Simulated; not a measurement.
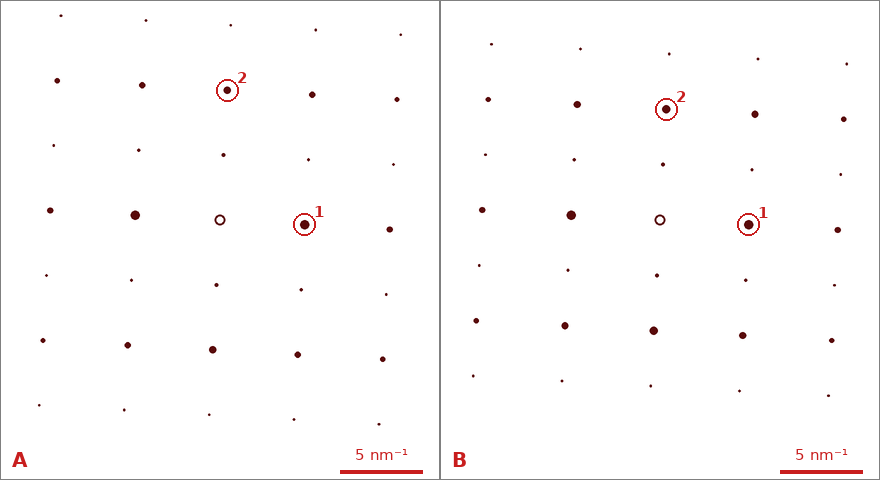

Kinematic electron diffraction patterns (300 kV, B = 0.5 Å², same scale) along [1-10] of the run's own cell, for the start and the end of one relaxation of FeSe with DFT PBE, scalar-relativistic, plane waves, PAW. k mesh 12×12×6. The start is a generated model structure, and the relaxation ends in the nearest stationary point of its symmetry, not necessarily the ground state. Spot 1 is -1 -1 0 and spot 2 is 0 0 -4 in both.

Start structure:

```yaml
crystal:
  lattice:
    - [3.66340, 0.00000, 0.00000]
    - [-1.83170, 3.17260, 0.00000]
    - [0.00000, 0.00000, 5.88332]
  atoms:
    - { symbol: Fe, position: [0.00000, 0.00000, 0.00000] }
    - { symbol: Se, position: [0.33333, 0.66667, 0.25000] }
    - { symbol: Fe, position: [0.00000, 0.00000, 0.50000] }
    - { symbol: Se, position: [0.66667, 0.33333, 0.75000] }
```

Q: Which pattern belongs to the start structure, and which to the relaxed one?

A: B is the start: its cell gives d(1) = 1.832 Å, d(2) = 1.471 Å and an angle of 90.0°. A is the relaxed structure, with d(1) = 1.916 Å (+4.6 %), d(2) = 1.253 Å (-14.8 %) and 90.0°.

Q: What did the relaxation do to the structure and the energy?

A: The volume changed by -6.8 % to 15.93 Å³ an atom; the fractional coordinates hardly changed; the space group stayed P6_3/mmc (No. 194); the free energy fell by 72 meV an atom. Relaxed cell: a = 3.831 Å, b = 3.831 Å, c = 5.012 Å, α = 90.00°, β = 90.00°, γ = 120.00°.

Timing: the PBE cell relaxation behind this (4 atoms in its input) needed 3.5 min on 2 threads of Intel Xeon Platinum 8175M (Skylake/Cascade Lake), with a peak memory of 0.67 GiB. Launch command: `dft run input.yaml --threads 2 --pin off --max-ram 4096MiB --backend cpu --events-out ev --progress --plain --runs-dir out`. The host was shared, so the time is rough. The program was a development build.
